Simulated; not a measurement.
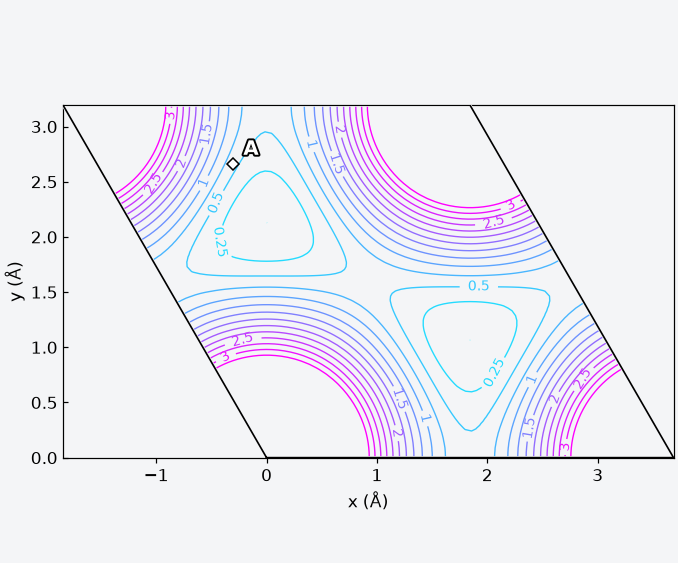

A bilayer of two TiTe₂ sheets of the 1H type (6 atoms in the cell). The upper layer of a bilayer is slid over the lower one; relaxed at each slide: nothing; the origin of the map has Te6 above Te2; the distance between the facing planes is held at 3.73 Å. Places are given modulo a cell vector. The map is drawn in real space over the plane of the slide. Grid: 6 × 6 points; 7 points were computed and 29 follow by symmetry. Energies are in meV/Å², from the lowest grid point. At a held distance the lowest stacking need not be the one that binds best once the distance relaxes. Theory: DFT PBE+D3(BJ), scalar-relativistic, plane waves, PAW. Settings: cutoff 420 eV, k-mesh 9×9×1, gaussian smearing 0.05 eV, no spin polarisation.

Drawn: contour lines labelled in meV/Å² (none above 3.25), the outline of one cell of the plane, the point A. Between grid points the surface is interpolated.

**Is A at rest? If not, where is it pushed?**

A, at (2/6, 5/6) of the cell vectors, is not a stationary point. The computed force is 0.025 eV/Å in the plane, pointing down and right in the picture (components 0.022 and −0.012 eV/Å, for the cell of 11.77 Å², or 2.1 meV/Å² for each Å).

The run behind this (6 atoms in its input) took 4.1 min (wall time) on one thread of Intel Xeon Platinum 8259CL (Skylake/Cascade Lake). Launch command: `dft run input.yaml --threads 1 --pin off --max-ram 3072MiB --backend cpu --events-out ev --progress --plain --runs-dir out`. The host was shared with other jobs. The program was a development build.
